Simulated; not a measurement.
# Energy of LaN along an even scaling of the cell

System: LaN (Pm-3m, 2 atoms in the cell).
Method: DFT PBEsol, scalar-relativistic, plane waves, PAW, no spin polarisation.

The 6 runs differ only in the geometry, by an even scaling of the cell at fixed fractional positions. The structure was built on a prototype by a generator; it need not be a known phase.

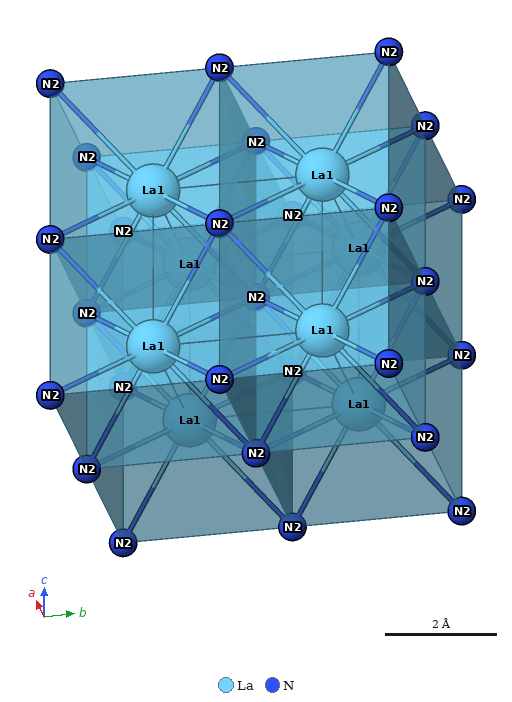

Figure 1. The structure of run 4 (polyhedral view of the cell of the calculation, seen at an oblique angle; polyhedra are completed across the faces of the cell; atoms are numbered from 1 in the order of the input).

### Input of run 4
```yaml
crystal:
  lattice:
    - [3.1225904369, 0.0, 0.0]
    - [0.0, 3.1225904369, 0.0]
    - [0.0, 0.0, 3.1225904369]
  atoms:
    - { symbol: La, position: [0.0, 0.0, 0.0] }
    - { symbol: "N", position: [0.5, 0.5, 0.5] }
basis:
  ecutwfc: 420
  ecutrho_ratio: 4
kpoints:
  mp_grid: { grid: [10, 10, 10] }
hamiltonian:
  xc: pbesol
scf:
  occupations: { method: gaussian, width: 0.05 }
output:
  forces: true
  stress: true
  eigenvalues: true
```

Lattice vectors (Å) and fractional positions of run 4:
```
   3.122590    0.000000    0.000000
   0.000000    3.122590    0.000000
   0.000000    0.000000    3.122590
La  0.000000  0.000000  0.000000
N   0.500000  0.500000  0.500000
```

Run 3 differs from it as follows:
```diff
-    - [3.1225904369, 0.0, 0.0]
-    - [0.0, 3.1225904369, 0.0]
-    - [0.0, 0.0, 3.1225904369]
+    - [3.1016328226, 0.0, 0.0]
+    - [0.0, 3.1016328226, 0.0]
+    - [0.0, 0.0, 3.1016328226]
```

### Results, with one run withheld

```tsv
run	volume per atom (Å³)	free energy per atom, from the lowest run given (meV)	pressure (GPa)
1	14.615	11.76	6.28
2	14.691	8.98	5.43
3	14.919	?	?
4	15.224	0.00	0.14
5	15.528	2.22	−2.47
6	15.832	9.21	−4.83
```

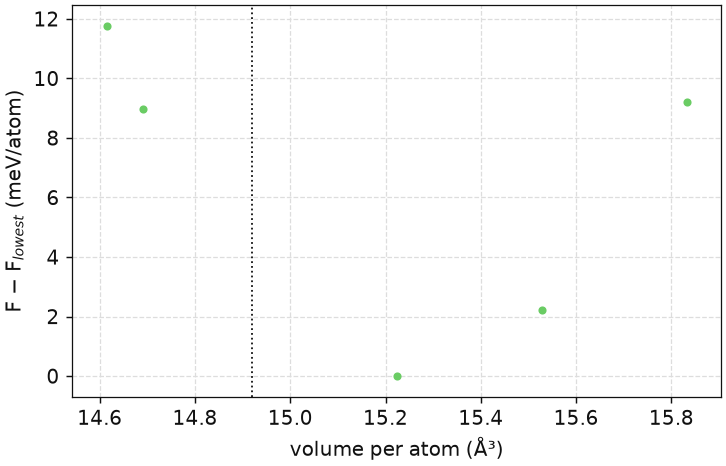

Figure 2. Free energy per atom of the runs given; the dotted line marks run 3.

Fit the runs given and predict run 3.

A cubic polynomial in V^(−2/3) (the Birch–Murnaghan form), fitted to the 5 runs given, misses them by at most 0.01 meV per atom. With x = V^(−2/3) − 0.16321 Å⁻², it reads F = 0.14125 + 591.62 x + 5.54e+05 x² − 3.1264e+05 x³ (meV per atom). At run 3 it gives 3.00 meV per atom, and the run itself gives 2.96. The slope of the fit gives a pressure −dF/dV of 3.05 GPa there, and the run prints 3.05 GPa. The fit has its minimum at 15.241 Å³ per atom, where V d²F/dV² gives 137 GPa: the bulk modulus at this level, since symmetry fixes the shape and the positions.

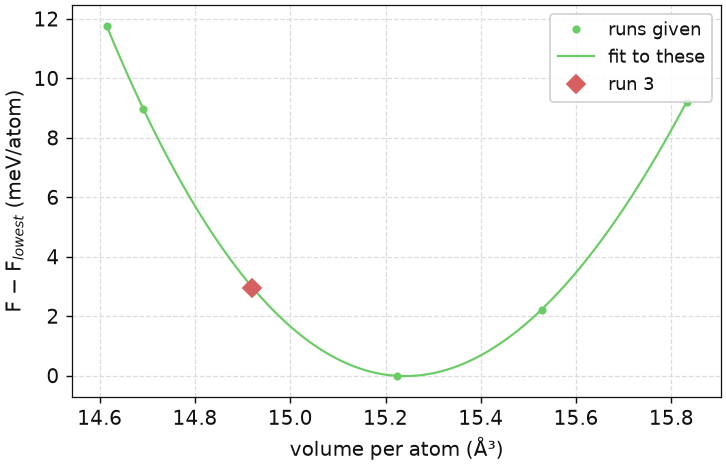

Figure 3. The fit and the withheld run.

### Output, shortened to warnings, some set-up lines, iterations and results (run 3)
```
Basis set: ecut = 420 eV, 587 PW (Γ), exchange–correlation on 48×48×48 points (8 copies of the dense FFT grid, shifted against one another)
Symmetry: 48 space group operations
k-points: 56 of 1000
Initial density: superposition of atomic densities (neutral atoms: chi_scale 0, normalization atom), corrected by the library's trained network
[...]
SCF iter   1: F=—  HF=-6541.471899 eV  |F-HF|=—  |Δ(HF+E_count)|=         —  Δρ=1.16e-2  dr2=3.57e-2  ethr=1.77e-3  ⟨swp⟩=4.0  Hψ=3115  notcnv=0
SCF iter   2: F=—  HF=-6541.477500 eV  |F-HF|=—  |Δ(HF+E_count)|=   5.60e-3  Δρ=1.26e-2  dr2=6.96e-2  ethr=2.23e-4  ⟨swp⟩=2.1  Hψ=1570  notcnv=0  defer=1
SCF iter   3: F=—  HF=-6541.465740 eV  |F-HF|=—  |Δ(HF+E_count)|=   1.18e-2  Δρ=2.46e-3  dr2=1.89e-3  ethr=2.23e-4  ⟨swp⟩=2.0  Hψ=1103  notcnv=0  defer=1
SCF iter   4: F=—  HF=-6541.465525 eV  |F-HF|=—  |Δ(HF+E_count)|=   2.15e-4  Δρ=5.22e-4  dr2=7.50e-5  ethr=1.18e-5  ⟨swp⟩=2.6  Hψ=998  notcnv=0  defer=1
SCF iter   5: F=—  HF=-6541.465502 eV  |F-HF|=—  |Δ(HF+E_count)|=   2.36e-5  Δρ=2.15e-4  dr2=1.63e-5  ethr=4.69e-7  ⟨swp⟩=2.0  Hψ=954  notcnv=0  defer=1
SCF iter   6: F=—  HF=-6541.465499 eV  |F-HF|=—  |Δ(HF+E_count)|=   3.14e-6  Δρ=5.24e-5  dr2=9.98e-7  ethr=1.02e-7  ⟨swp⟩=2.0  Hψ=853  notcnv=0  defer=1
SCF iter   7: F=-6541.465498 eV  HF=-6541.465498 eV  |F-HF|=1.26e-8  |Δ(HF+E_count)|=   2.20e-7  Δρ=6.56e-6  dr2=1.48e-8  ethr=6.25e-10  ⟨swp⟩=3.0  Hψ=2647  notcnv=0
SCF 1 converged in 7 iterations: F = -6541.465498 eV  dr2 = 1.48e-8
SCF converged after 7 iterations
Free energy (F): -6541.465498 eV
Harris-Foulkes:  -6541.465498 eV  (|F-HF|=1.26e-8)
Internal energy: -6541.465021 eV  (E = F + TS)
E sigma→0 (E₀):  -6541.465260 eV
Entropy (-TS):   -0.000478 eV (-0.239 meV/atom)
Fermi energy:    15.284377 eV
--- Per-component energies (eV) ---
  E_band       = 56.910761
  E_kinetic    = 324.677060
  E_local      = -284.068107  (includes V_loc(G=0)·N_el)
  E_nonlocal   = 145.086752
  E_hartree    = 91.284598
  E_xc         = -199.843267
  E_vxc        = -225.933528  (∫ρ·V_xc dr)
  E_paw        = -5452.442693  (= ΣΔE_a)
  E_vpaw       = -85.421825  (= ΣTr[D̂ρ^β])
  E_aug_tail   = 0.000086  (compensation charges beyond the density's cutoff)
  E_ewald      = -1166.357058
  E_core_change = 0.197608  (= ΣΔE_core)
  E_smearing   = -0.000478  (= −TS)
  E_closure    = -0.000000  (closes the sum)
  Σ components = -6541.465498   (vs F -6541.465498, Δ=0.00e0)
--- Forces (eV/Å), atoms counted from 1 ---
  atom   1  La    -0.00000000     0.00000000    -0.00000000
  atom   2  N      0.00000000     0.00000000     0.00000000
  max |Σ_I F_I| component: 1.35e-29 eV/Å
--- Stress (GPa, compression-positive) ---
        3.045226      -0.000000       0.000000
       -0.000000       3.045226       0.000000
        0.000000       0.000000       3.045226
  P = ⅓ Tr σ = 3.0452 GPa (30.452 kbar)
```

Timing: 6 timed runs behind this (PBEsol single point; inputs of 2 atoms) needed 1.1 to 1.3 s of wall time each (median 1.3 s), on 4 threads (processor not recorded). The program was a development build.
